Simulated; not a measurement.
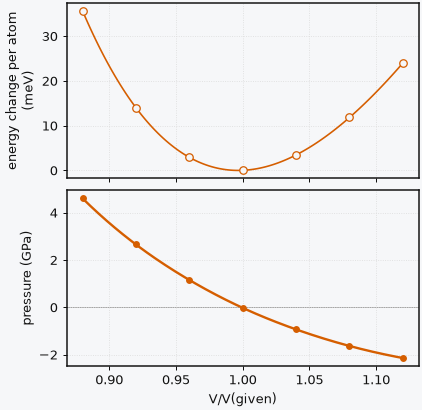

Computed with an electronic-structure code: plane-wave DFT, scalar-relativistic PAW made under PBE with cores redone for the functional, no dispersion; the given relaxed cell is scaled uniformly, energy at zero smearing counts from the unscaled cell, pressure at the given Fermi-Dirac smearing is positive in compression. Level: PBE, no spin polarisation.

wave cutoff 420 eV; smearing width 0.1 eV; k mesh 11×11×11.

Cell as given: a = 4.119 Å, b = 4.119 Å, c = 4.119 Å, α = 60.00°, β = 60.00°, γ = 60.00°; 2 atoms.

Figure. Energy change per atom and pressure against V/V(given) for Zn, space group Fd-3m (No. 227).

V(given) is 24.70 Å³/atom.

A third-order Birch–Murnaghan fit gives V0 = 24.62 Å³/atom, B0 = 26.1 GPa and B′ = 5.3. The energy change per atom is 35.67 meV at V/V(given) 0.88 and 23.97 meV at 1.12; the lowest computed point is at V/V(given) 1.00 (0.00 meV). The pressure falls from 4.61 GPa at V/V(given) 0.88 to −2.14 GPa at 1.12, and changes sign near 1.00.

One of the inputs:
```
crystal:
  lattice:
    - [0.0, 2.8730620598, 2.8730620598]
    - [2.8730620598, 0.0, 2.8730620598]
    - [2.8730620598, 2.8730620598, 0.0]
  atoms:
    - { symbol: Zn, position: [0.125, 0.125, 0.125] }
    - { symbol: Zn, position: [0.875, 0.875, 0.875] }
hamiltonian:
  xc: pbe
  pseudopotentials:
    kind: paw
    paw:
      Zn: "pseudopotentials/Zn.paw"
basis:
  ecutwfc: 420
  fft_grid_basis: typed
kpoints:
  mp_grid: { grid: [11, 11, 11], shift: [0, 0, 0] }
magnetization:
  spin_polarized: false
scf:
  occupations: { method: fermi_dirac, width: 0.1 }
  lower_state_search: "off"
output:
  stress: true
  write_density: true
  write_potential: true
  elf: true
  volumetric_format: npy
```

Run as:
```bash
dft run input.yaml --threads 1 --pin off --max-ram 3584MiB --backend cpu --events-out ev --progress --plain --runs-dir out
```

Run times: 7 timed runs behind this (PBE equation of state; inputs of 2 atoms) took 3 to 4.9 s of wall time each (median 4.3 s), on one thread of Intel Xeon Platinum 8259CL (Skylake/Cascade Lake). The hosts were shared, so the times are rough. The program was a development build.
